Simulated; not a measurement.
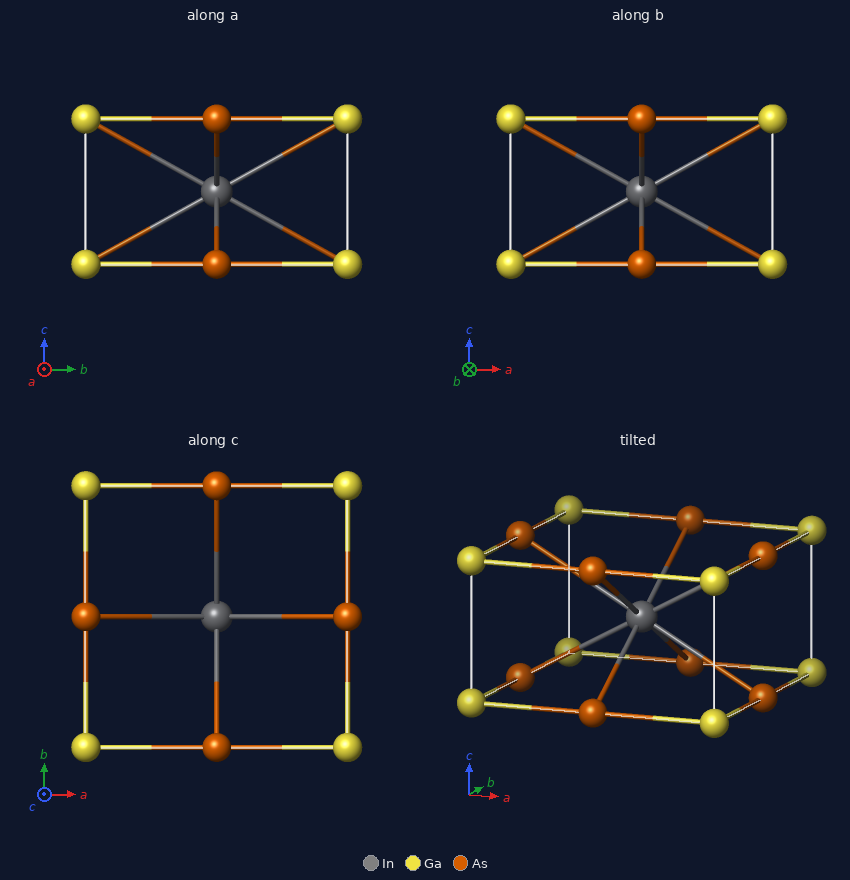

Structure drawing (ball-and-stick), viewed along the a axis, along the b axis, along the c axis and slightly off an axis. The wireframe shows the conventional unit cell.

Lattice parameters: a = 5.3820 Å, b = 5.3820 Å, c = 2.9900 Å, α = 90.000°, β = 90.000°, γ = 90.000°.

> Express the structure as a CIF with its space group and independent sites.

```cif
data_structure
_symmetry_space_group_name_H-M 'P 4/m m m'
_symmetry_Int_Tables_number 123
_cell_length_a 5.3820
_cell_length_b 5.3820
_cell_length_c 2.9900
_cell_angle_alpha 90.000
_cell_angle_beta 90.000
_cell_angle_gamma 90.000
_cell_volume 86.61
loop_
_atom_site_label
_atom_site_type_symbol
_atom_site_symmetry_multiplicity
_atom_site_Wyckoff_symbol
_atom_site_fract_x
_atom_site_fract_y
_atom_site_fract_z
_atom_site_occupancy
In1 In 1 d 0.5000 0.5000 0.5000 1
Ga1 Ga 1 a 0.0000 0.0000 0.0000 1
As1 As 2 f 0.0000 0.5000 0.0000 1
```

The model was built from a random cell made by a generator, so it need not be a real form of the compound. The structure drawn was relaxed with DFT PBE, scalar-relativistic, plane waves, PAW.

A run of the PBE cell relaxation behind this (4 atoms in its input) took 4.1 min of wall time on one thread of Intel Xeon Platinum 8259CL (Skylake/Cascade Lake), with a peak memory of 0.73 GiB. The host was shared with other jobs. The program was a development build.
